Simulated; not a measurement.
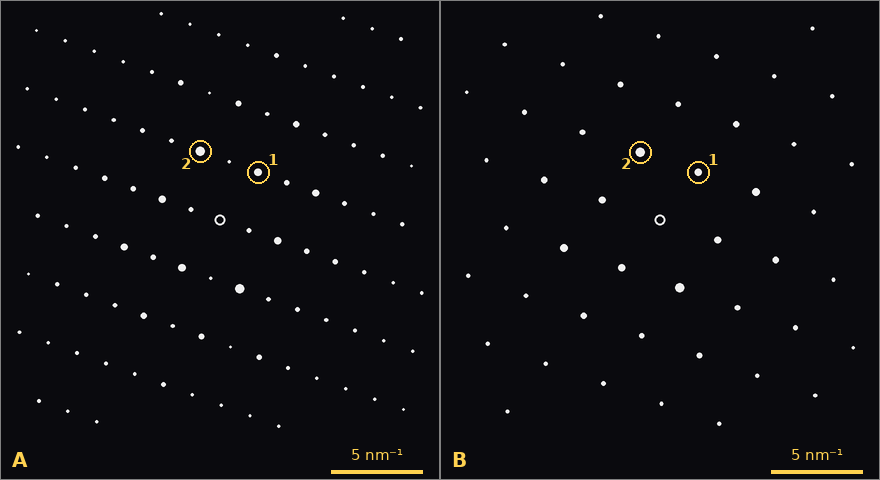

Kinematic electron diffraction patterns (120 kV, B = 0.5 Å², same scale) along [011] of the run's own cell, for the start and the end of one relaxation of LiCl with DFT, PAW plane waves, r2scan. k mesh 3×3×5. The start is a generated model structure, and the relaxation ends in the nearest stationary point of its symmetry, not necessarily the ground state. Spot 1 is 0 -1 1 and spot 2 is 2 -1 1 in both.

Start structure:

```
Li Cl
1.0
    -2.54216    5.04996    2.58259
     2.55291   -2.50735    5.14066
     2.57553    2.53933    0.00467
Li Cl
4 4
Direct
  0.94188 0.98459 0.01883
  0.01873 0.52856 0.44750
  0.52590 0.75057 0.68318
  0.51524 0.23185 0.24053
  0.17717 0.36958 0.91090
  0.24304 0.84505 0.42713
  0.77015 0.13818 0.61119
  0.76405 0.62330 0.11919
```

**Which pattern belongs to the start structure, and which to the relaxed one?**

A is the start: its cell gives d(1) = 2.955 Å, d(2) = 2.528 Å and an angle of 54.4°. B is the relaxed structure, with d(1) = 2.952 Å (-0.1 %), d(2) = 2.556 Å (+1.1 %) and 54.7°.

**Name reflections whose intensity changes strongly on relaxation.**

1 1 -1, 3 0 0, 3 1 -1 fade out of sight; 4 0 0 goes from 12 to 25 % of the strongest spot; 4 -1 1 goes from 7.1 to 13 % of the strongest spot. The relaxed structure has a primitive cell 4 times smaller, so superlattice reflections of the start become extinct.

**What did the relaxation do to the structure and the energy?**

The volume changed by +0.2 % to 16.71 Å³ an atom; with the mean shift removed, the atoms moved by up to 0.40 Å relative to the cell; the space group went from P1 (No. 1) to Fm-3m (No. 225); the free energy fell by 110 meV an atom. Relaxed cell: a = 6.261 Å, b = 6.262 Å, c = 3.616 Å, α = 90.00°, β = 73.23°, γ = 99.59°.

Timing: the run behind this (8 atoms in its input) took 92 s (wall time) on 2 threads (processor not recorded). Launch command: `dft run input.yaml --threads 2 --pin off --max-ram 3584MiB --backend cpu --events-out ev --progress --plain --runs-dir out`. The program was a development build.
